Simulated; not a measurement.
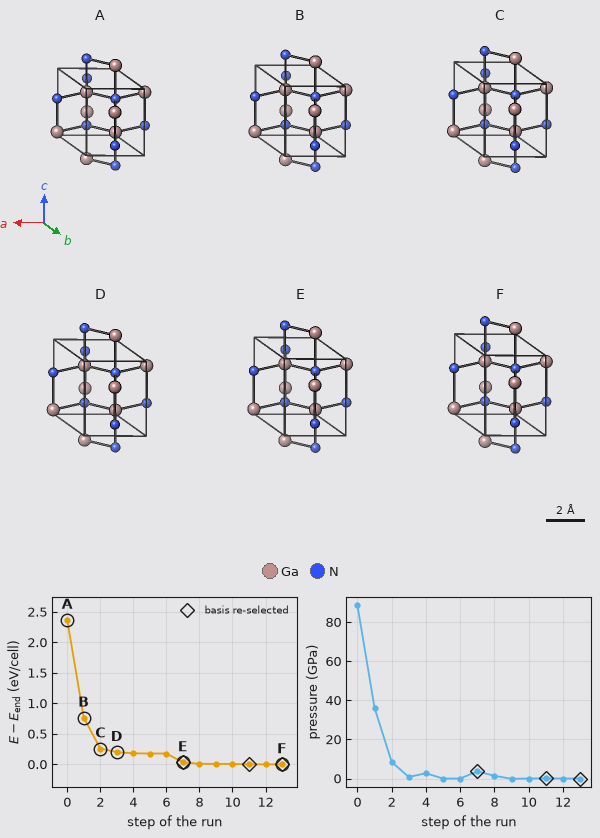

Frames of a relaxation of solid GaN (built on the h-MgO (five-fold) type), marked on the history of the run. The picture is a ball-and-stick view of the cell of the calculation, seen from a free direction.

The calculation used DFT, PBEsol, plane waves, PAW. Set-up: plane-wave cutoff 420 eV; k-point mesh 9 × 9 × 6; occupations fermi dirac; smearing width 0.03 eV; no spin polarisation; cell and atoms relaxed; force threshold 0.01 eV/Å; at most 120 steps.

### Describe the path.

The energy falls by 2.369 eV per cell of the calculation in 10 accepted moves (13 points after the start). All forces vanish by symmetry, so only the cell relaxes. Pressure: 88.54 GPa at the start and 0.01 GPa at the end. The SCF was repeated 3 times at an unchanged geometry on a basis and grid sized afresh for the cell, which shifted the energy by 0.145 eV per cell of the calculation at most. No atom moves by more than 0.005 Å relative to the cell. Cell: a = b 3.148 → 3.307 Å (+5.1 %), c 3.935 → 4.721 Å (+20.0 %). Volume +32.4 %. Near-neighbour distances that change, for instance: Ga–N 1.968 → 2.360 Å, Ga–N 1.818 → 1.909 Å. The space group stays P6_3/mmc (No. 194). Energy changes below include the shifts from bases selected anew. From step 0 to 1: volume +12.5 %, energy −1.604 eV per cell of the calculation. From step 1 to 2: volume +9.5 %, energy −0.505 eV per cell of the calculation. From step 2 to 3: volume +3.3 %, energy −59.0 meV per cell of the calculation. From step 3 to 7: volume +0.7 %, energy −0.168 eV per cell of the calculation. From step 7 to 13: volume +3.3 %, energy −32.6 meV per cell of the calculation.

```tsv
step	E − E(0), meV/atom	pressure, GPa	volume, Å³/atom	note
0	0.00	88.54	8.445	
1	-400.96	36.13	9.504	
2	-527.33	8.46	10.406	
3	-542.09	0.79	10.744	
4	-547.00	2.68	10.714	
5	-547.86	-0.03	10.825	
6	-547.87	0.00	10.824	
7	-584.08	3.66	10.824	same geometry, new basis
8	-589.75	1.38	11.015	
9	-590.49	-0.14	11.185	
10	-590.61	0.01	11.163	
11	-592.22	0.06	11.163	same geometry, new basis
12	-592.20	0.01	11.179	
13	-592.24	0.01	11.179	same geometry, new basis
```

A run of the PBEsol relaxation behind this (4 atoms in its input) took 31 s of wall time on 2 threads of Arm Neoverse N1, with a peak memory of 0.36 GiB. Command: `dft run input.yaml --threads 2 --pin off --max-ram 2211MiB --backend cpu --events-out ev --progress --plain --runs-dir out`. The host was shared, and the program was a development build.
